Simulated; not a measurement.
Consider EuAg.

Input

```
crystal:
  lattice:
    - [7.9848738827, 0.0, 0.0]
    - [0.0, 4.7382367175, 0.0]
    - [0.0, 0.0, 6.0683044707]
  atoms:
    - { symbol: Eu, position: [0.8195648855, 0.25, 0.1337220592], spin: 7.59 }
    - { symbol: Eu, position: [0.3195648855, 0.25, 0.3662779408], spin: 7.59 }
    - { symbol: Eu, position: [0.1804351145, 0.75, 0.8662779408], spin: 7.59 }
    - { symbol: Eu, position: [0.6804351145, 0.75, 0.6337220592], spin: 7.59 }
    - { symbol: Ag, position: [-0.0345091423, 0.25, 0.6267645547] }
    - { symbol: Ag, position: [0.4654908577, 0.25, 0.8732354453] }
    - { symbol: Ag, position: [1.0345091423, 0.75, 0.3732354453] }
    - { symbol: Ag, position: [0.5345091423, 0.75, 0.1267645547] }
basis:
  ecutwfc: 500
kpoints:
  mp_grid: { grid: [4, 8, 6] }
hamiltonian:
  xc: r2scan
scf:
  occupations: { method: gaussian, width: 0.05 }
  lower_state_search: "off"
output:
  forces: true
  stress: true
  eigenvalues: true
  populations: true
  hubbard: { sites: [{ species: Eu, l: f }] }
  write_density: true
  write_potential: true
  elf: true
  volumetric_format: npy
magnetization:
  spin_polarized: true
relax:
  adjacent_minimum: "off"
  f_tol: 0.005
  max_steps: 80
  cell: { stress_tol: 0.05 }
```

Launched as:

```sh
dft run input.yaml --threads 8 --pin off --max-ram 14336MiB --backend cpu --events-out ev --progress --plain --runs-dir out
```

Below, planes, directions and counts refer to the conventional cell (a = 7.97 Å, b = 4.72 Å, c = 6.13 Å, α = 90.00°, β = 90.00°, γ = 90.00°).

The fields are those of the run's last geometry, not of the input's.

Space group Pnma; a generated structure, not necessarily the stable one; built by placing these elements on a known structure type; no Hubbard U on the f states and no spin–orbit coupling; spin-polarised.

Method: DFT r2SCAN, scalar-relativistic, plane waves, PAW.

Q: Predict the valence pseudo-density, electron localisation function and spin density between the atoms.

A: Eu–Ag (3.24 Å): ρ is about 0.12 e/Å³ halfway; the ELF is about 0.10 at the midpoint (no localised pair shows between them).
Eu–Ag (3.30 Å): ρ is about 0.13 e/Å³ halfway; the ELF is about 0.15 at the midpoint: no shared electron pair shows on this line.
The largest spin moments sit on Eu: +6.9 μB (×4) in one cell of 8 atoms: parallel moments (a ferromagnetic arrangement) in this solution. The cell of the calculation (8 atoms) carries 29.5 μB of net spin moment.

Q: Metal or insulator at this level of theory?

A: It is gapless in this calculation (a metal or semimetal).

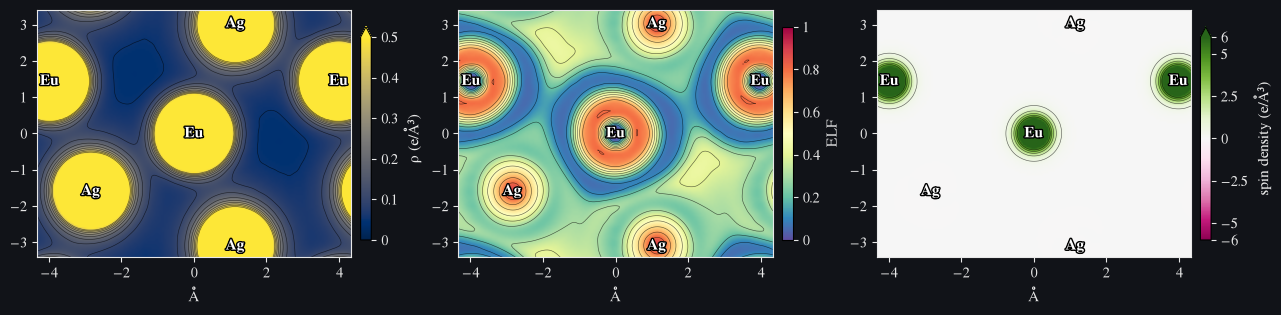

Computed valence pseudo-density, electron localisation function and spin density on the (010) plane of the conventional cell, in this order. 

The r2SCAN cell relaxation behind this (8 atoms in its input) took 1.8 min (wall time) on 8 threads of AMD EPYC 9R45 (Zen 5), with a peak memory of 3.5 GiB. The host was shared with other jobs. The program was a development build.
